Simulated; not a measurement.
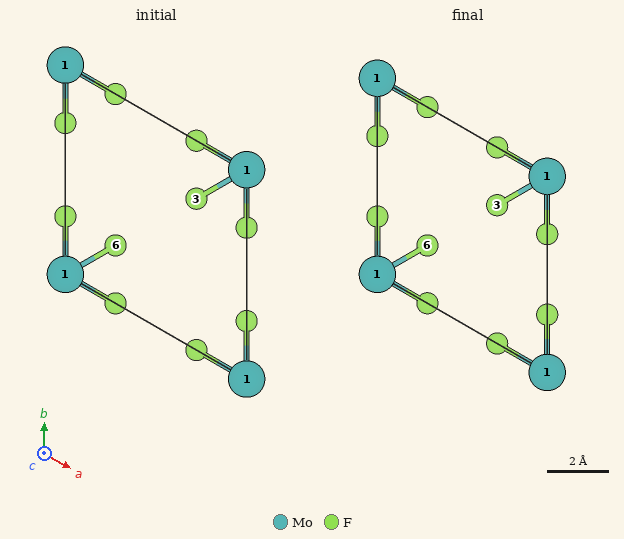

The structure of crystalline MoF₆ (built on the LiC6-191 type type) before (left) and after (right) a relaxation, at one scale.

A ball-and-stick model of the cell of the calculation, seen along the c axis.

Computed with an electronic-structure code, DFT, r2SCAN+rVV10, plane waves, PAW.

Input
```yaml
crystal:
  lattice:
    - [6.9431993638, -3.6e-09, 0.0]
    - [-3.4715996788, 6.0129870344, 0.0]
    - [0.0, 0.0, 2.4921740635]
  atoms:
    - { symbol: Mo, position: [0.0, 0.0, 0.0] }
    - { symbol: F, position: [0.0, 0.2769026181, 0.5] }
    - { symbol: F, position: [0.7230973819, 0.7230973819, 0.5] }
    - { symbol: F, position: [0.2769026181, 0.0, 0.5] }
    - { symbol: F, position: [0.0, 0.7230973819, 0.5] }
    - { symbol: F, position: [0.2769026181, 0.2769026181, 0.5] }
    - { symbol: F, position: [0.7230973819, 0.0, 0.5] }
kpoints:
  mp_grid: { grid: [6, 6, 10] }
hamiltonian:
  xc: r2scan
  dispersion: rvv10
scf:
  occupations: { method: fermi_dirac, width: 0.03 }
relax:
  f_tol: 0.01
  cell: {}
  max_steps: 120
output:
  write_density: true
  write_potential: true
  elf: true
  volumetric_format: npy
```

Launched with:
```bash
dft run input.yaml --threads 4 --pin off --max-ram 4608MiB --backend cpu --events-out ev --progress --plain --runs-dir out
```

> What changed between the two?

The energy falls by 53.4 meV per cell of the calculation in 6 accepted moves (9 points after the start). Largest force component: 0.068 eV/Å at the start, under 0.0001 eV/Å at the end. Pressure: −0.19 GPa at the start and 0.01 GPa at the end. The line search rejected the trial step at point 3 of the run, counted from 0. The SCF was repeated twice at an unchanged geometry on a basis and grid sized afresh for the cell, which shifted the energy by 15.9 meV per cell of the calculation at most. The largest moves relative to the cell, 0.12 Å, are those of F2, F3, F4, F5, F6 and F7. F7 goes along −a. Mo stays in place. Cell: a = b 6.943 → 6.506 Å (−6.3 %), c 2.492 → 2.508 Å (+0.6 %). Volume −11.6 %. Some distances before and after: Mo1–Mo1 2.492 → 2.508 Å. The space group stays P6/mmm (No. 191).

The r2SCAN+rVV10 relaxation behind this (7 atoms in its input) took 4 min of wall time on 4 threads of Intel Xeon at 2.5 GHz (Skylake/Cascade Lake), with a peak memory of 0.95 GiB. The host was shared, so the time is rough. The program was a development build.
